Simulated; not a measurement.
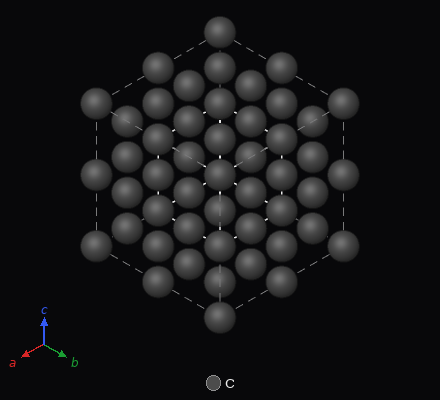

C (Fm-3m, No. 225): the end point of a relaxation with DFT PBE, scalar-relativistic, plane waves, PAW; the starting structure was generated, so it need not be a known form of this composition.

```xyz
4
Lattice="3.0831 0.0000 0.0000 0.0000 3.0831 0.0000 0.0000 0.0000 3.0831" Properties=species:S:1:pos:R:3 pbc="T T T"
C     0.0000    0.0000    0.0000
C     0.0000    1.5416    1.5416
C     1.5416    0.0000    1.5416
C     1.5416    1.5416    0.0000
```

What will a projected-potential map along [111] show? Computed as the sum of neutral-atom potentials (tabulated electron scattering factors, B = 0.8 Å²) projected along the beam and smoothed by 0.25 Å; brighter is more positive. The display is stretched by a gamma of 0.7; percentages refer to the linear signal.

The columns repeat on a hexagonal net with a repeat of 1.26 Å (plane group p6mm). All columns are alike (C). The shortest distance between visible columns is 1.26 Å in projection. Along the beam the structure repeats every 5.34 Å (by the cell; the image doesn't show it).

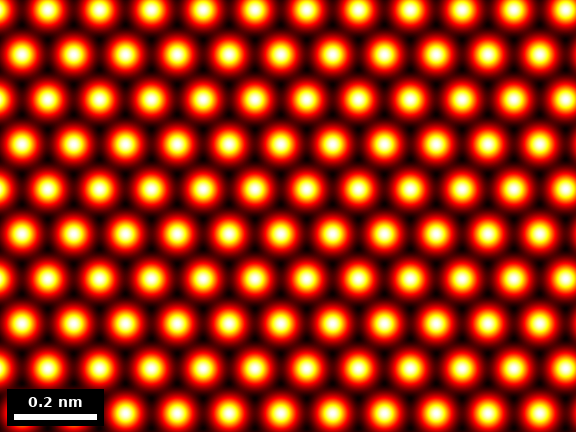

The simulated image.

Run time: the PBE cell relaxation behind this took 25 s (wall time) on one thread (processor not recorded). The program was a development build.
